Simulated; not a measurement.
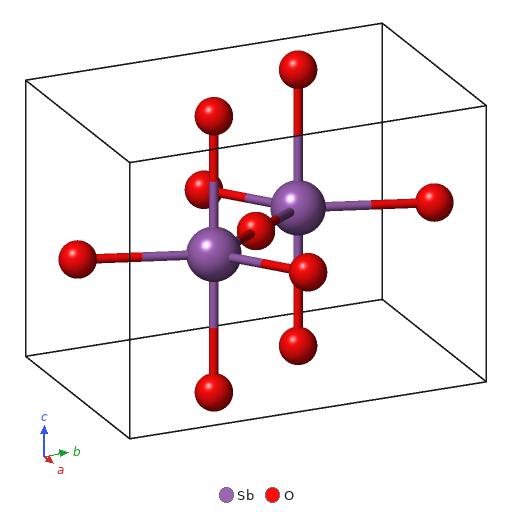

System: Sb₂O₅, space group P6/mmm (No. 191) (cell built by us, not taken from a database). The picture shows the cell.

Input of the run:
```
crystal:
  lattice:
    - [6.6712449487, 0.0, 0.0]
    - [-3.3356224744, 5.7774676005, 0.0]
    - [0.0, 0.0, 3.8711416509]
  atoms:
    - { symbol: Sb, position: [0.3333333333, 0.6666666667, 0.5] }
    - { symbol: Sb, position: [0.6666666667, 0.3333333333, 0.5] }
    - { symbol: O, position: [0.3333333333, 0.6666666667, 0.0] }
    - { symbol: O, position: [0.0, 0.5, 0.5] }
    - { symbol: O, position: [0.5, 0.5, 0.5] }
    - { symbol: O, position: [0.5, 0.0, 0.5] }
    - { symbol: O, position: [0.6666666667, 0.3333333333, 0.0] }
basis:
  ecutwfc: 420
kpoints:
  mp_grid: { grid: [6, 6, 10] }
hamiltonian:
  xc: pbe
scf:
  occupations: { method: fermi_dirac, width: 0.15 }
output:
  eigenvalues: true
phonons:
  method: dfpt
  eigenvectors: true
  qmesh: [1, 1, 2]
  temperatures: { t_max: 1000, t_step: 100 }
  qpath:
    path:
      - [[0.0, 0.0, 0.0], [0.5, 0.0, 0.0], [0.33333333, 0.33333333, 0.0], [0.0, 0.0, 0.0], [0.0, 0.0, 0.5], [0.5, 0.0, 0.5], [0.33333333, 0.33333333, 0.5], [0.0, 0.0, 0.5]]
      - [[0.5, 0.0, 0.5], [0.5, 0.0, 0.0]]
      - [[0.33333333, 0.33333333, 0.5], [0.33333333, 0.33333333, 0.0]]
    npoints: 8
```

Launched with:
```bash
dft run input.yaml --threads 1 --pin off --max-ram 2560MiB --backend cpu --events-out ev --progress --plain --runs-dir out
```

Calculation: harmonic phonon frequencies at the irreducible points of a q mesh with atoms at rest in the given cell, q in fractions of the reciprocal cell vectors, no long-range term at q = 0, imaginary frequencies are negative, the first points where there are many; plane waves with PAW datasets. Level: PBE, no spin polarisation.

```tsv
setting	value
wave cutoff	420 eV
k mesh	6×6×10
occupations	Fermi–Dirac
smearing width	0.15 eV
pressure	0 GPa
phonon method	linear response
q mesh	1×1×2
```

Describe the result: the phonon frequencies at several wave vectors (in fractions of the reciprocal vectors of the given cell).

Eight modes are imaginary at (0 0 0) and (0 0 −0.5), the softest at 191.5i cm⁻¹, so the structure is dynamically unstable. The highest mode among the wave vectors computed lies at 887.8 cm⁻¹, at (0 0 −0.5).

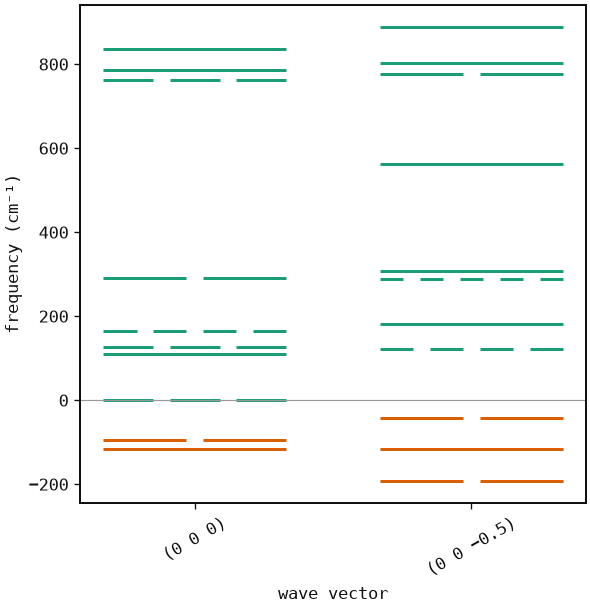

Imaginary frequencies are drawn as negative.

Note: metal sensitive to the k mesh; vibrations at or below zero.

The PBE phonon run behind this needed 12 min on one thread of Arm Neoverse V1, with a peak memory of 1.5 GiB. The host was shared, and the program was a development build.
